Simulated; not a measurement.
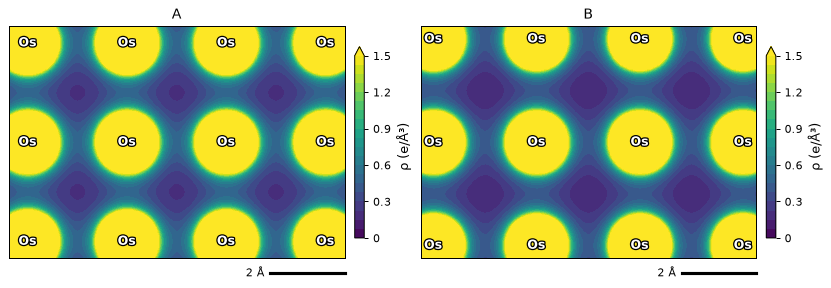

Os. The valence charge density (pseudo) of two cells that differ in size, on the (101) plane of each (indices in the axes of the calculation cell), at one length scale and on one colour scale; one has 13.5 and the other 15.2 Å³ an atom.

Level of theory: DFT, r2SCAN, plane waves (500 eV) with PAW, scalar-relativistic.

Core electrons are frozen (PAW), and the valence fields are smoothed inside the atomic spheres.

The larger cell:

```
Os
1.0
     0.00000    1.96650    1.96650
     1.96650    0.00000    1.96650
     1.96650    1.96650    0.00000
Os
1
Direct
  0.00000 0.00000 0.00000
```

The smaller cell: a = 2.674 Å, b = 2.674 Å, c = 2.674 Å, α = 60.00°, β = 60.00°, γ = 60.00°.

**Which is the denser cell? Describe the effect of the change.**

Panel A is the smaller cell, by 11 % in volume. From the larger cell to the smaller, the shortest Os–Os contact goes from 2.78 to 2.67 Å, and the density at its midpoint from 0.41 to 0.48 e/Å³; the pressure goes from −27 to 19 GPa.

Timing: of two timed runs behind this (r2SCAN equation of state), the shorter needed 4.6 s of wall time and the longer 9.4 s, on one thread of Intel Xeon Platinum 8259CL (Skylake/Cascade Lake). The hosts were shared, and the program was a development build.
